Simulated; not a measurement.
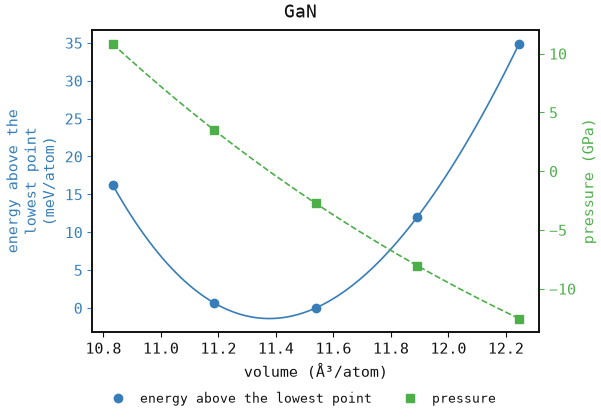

Energy above the lowest point and pressure against volume for GaN, space group F-43m (No. 216) (one of a set of cubic test structures, which need not be the stable phase).

A third-order Birch–Murnaghan fit gives V0 = 11.38 Å³/atom, B0 = 199 GPa and B′ = 4.2. The energy above the lowest point is 16.2 meV/atom at volume 10.83 Å³/atom and 34.9 meV/atom at 12.25 Å³/atom; the lowest computed point is at volume 11.54 Å³/atom (0.0 meV/atom), and no other minimum shows among the points. The pressure falls from 10.8 GPa at volume 10.83 Å³/atom to −12.5 GPa at 12.25 Å³/atom, and changes sign near 11.38 Å³/atom.

Method: equation of state of a cubic crystal from periodic Kohn-Sham density functional theory without spin, third-order Birch-Murnaghan fit to the free energies; pressure corrected for the finite basis (development build). Level: HSE06.

- structure type: zinc blende
- atoms in cell: 2
- space group number: 216
- lattice centring: face-centred primitive
- k mesh: 4×4×4
- occupation method: Fermi–Dirac
- occupation width: 0.05 eV
- wave cutoff: 1020 eV
- datasets: hand-made PAW
- density tolerance: 1e-10 eV
- bands: 17
- density cutoff ratio: 5
- search for lower states: default
- exchange singularity: regularized

Limits of the calculation: cubic model structure, not the ambient form; modest k-mesh, values are not fully converged in k.
